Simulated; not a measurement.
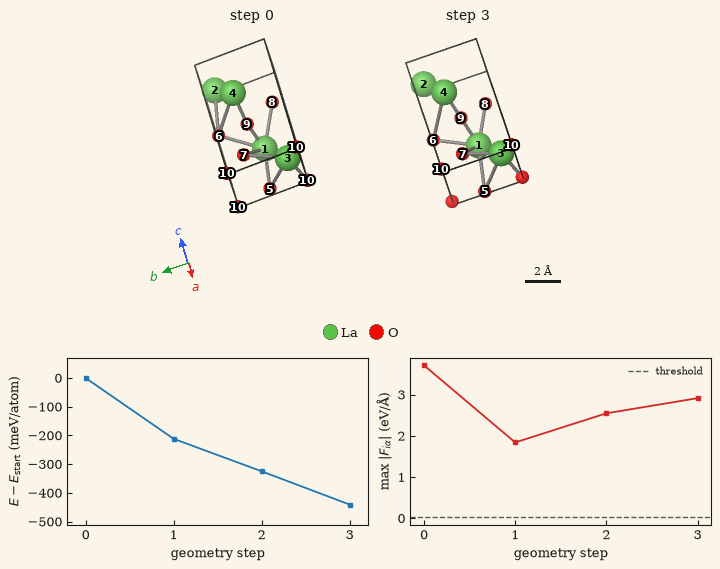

First and last geometry of a relaxation of crystalline La2O3 (a generated structure, set up in P1) (coarse preliminary run), with the history of the run. Style: ball-and-stick. Shown: the cell of the calculation, reduced to other axes, from a free direction. Lengths and directions refer to the drawn axes.

Theory: DFT PBE, scalar-relativistic, plane waves, PAW.

Input file:
```yaml
crystal:
  lattice:
    - [5.0361843733, 0.0582185267, -0.0457042753]
    - [2.4562968852, -2.4258934451, 3.553703379]
    - [2.4634504347, -7.3941984184, -3.6401672435]
  atoms:
    - { symbol: La, position: [0.5673582084, 0.0895325422, 0.6226379899] }
    - { symbol: La, position: [0.1538287065, 0.5615484033, 0.133514781] }
    - { symbol: La, position: [0.8310896326, 0.4400131152, 0.8807478269] }
    - { symbol: La, position: [0.3840854638, 0.9749998256, 0.3382927319] }
    - { symbol: O, position: [0.4782608359, 0.1021358254, 0.9714385203] }
    - { symbol: O, position: [1.0259161575, 0.5264708587, 0.5062881066] }
    - { symbol: O, position: [0.2763699834, 0.6651856938, 0.7854378404] }
    - { symbol: O, position: [0.8486098622, 0.1050291343, 0.2695739348] }
    - { symbol: O, position: [0.4412836251, 0.5321046251, 0.5025627802] }
    - { symbol: O, position: [-0.0068024755, 0.0029799762, -0.0104945118] }
basis:
  ecutwfc: 420
kpoints:
  mp_grid: { grid: [6, 6, 6] }
hamiltonian:
  xc: pbe
scf:
  occupations: { method: gaussian, width: 0.2 }
  lower_state_search: "off"
output:
  forces: true
  stress: true
  eigenvalues: true
relax:
  adjacent_minimum: "off"
  f_tol: 0.025
  max_steps: 60
  cell: { stress_tol: 0.25 }
```

Launched with:
```bash
dft run input.yaml --threads 1 --pin off --max-ram 2560MiB --backend cpu --events-out ev --progress --plain --runs-dir out
```

Question: Read the history and describe the run.

Answer: The run was cut off at its time limit before the relaxation converged, so the last structure is only a point on the way. The energy falls by 441 meV per atom in 3 geometry steps. Largest force component: 3.7 eV/Å at the start, 2.9 eV/Å at the end. The pressure goes from −2.48 to 3.44 GPa. O6 moves most relative to the cell: 0.52 Å along [3 0 −1]. Largest moves by element: O 0.52 Å, La 0.29 Å. Cell: a 4.955 → 4.800 Å (−3.1 %), b 5.037 → 5.032 Å (−0.1 %), c 8.602 → 8.625 Å (+0.3 %), α 73.7° → 71.7°, β 75.0° → 75.7°, γ 61.1° → 62.2°. Volume −2.7 %. Near-neighbour distances that change, for instance: La1–O6 3.666 → 2.932 Å, La3–O6 3.073 → 2.568 Å, La1–O7 3.020 → 2.554 Å, La1–La3 3.949 → 3.496 Å. New near contacts form: La1–O6 (3.67 → 2.93 Å). Among the angles between lasting bonds that change: La3–O6–La4 119.4° → 137.3°, La1–O5–La2 129.5° → 111.8°, La1–O5–La3 86.8° → 70.4°. The space group stays P1 (No. 1). Cost: 8.8 min on 1 thread of Intel(R) Xeon(R) Platinum 8488C (Sapphire Rapids), on a shared host, peak memory 0.97 GiB.
